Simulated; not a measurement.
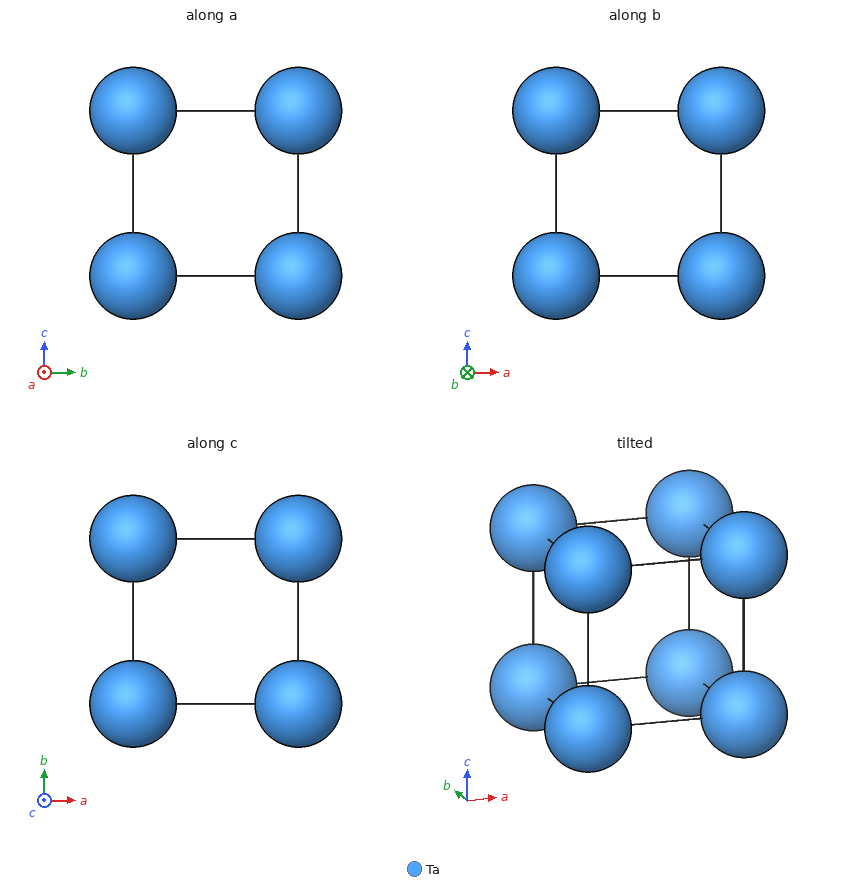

View along the a axis, along the b axis, along the c axis and slightly off an axis, drawn as a spheres-only model. The edges of the conventional unit cell are marked.

Lattice parameters: a = 2.741 Å, b = 2.741 Å, c = 2.741 Å, α = 90.00°, β = 90.00°, γ = 90.00°. Put a along x and b in the xy plane.

Reconstruct the structure as a POSCAR file.

```
Ta
1.0
     2.741    0.000    0.000
     0.000    2.741    0.000
     0.000    0.000    2.741
Ta
1
Direct
  0.0000 0.0000 0.0000
```

The initial geometry was a structure type filled with this element by a generator (whether the element takes this form wasn't checked). The structure drawn was relaxed with the program, DFT, PBE, PAW with the program's earlier generated frozen-core files (soft_1), scalar-relativistic.

Run time: the run behind this needed 7.6 s on one thread of Arm Neoverse V1, with a peak memory of 0.29 GiB. The host was shared, so the time is rough. The program was a development build.
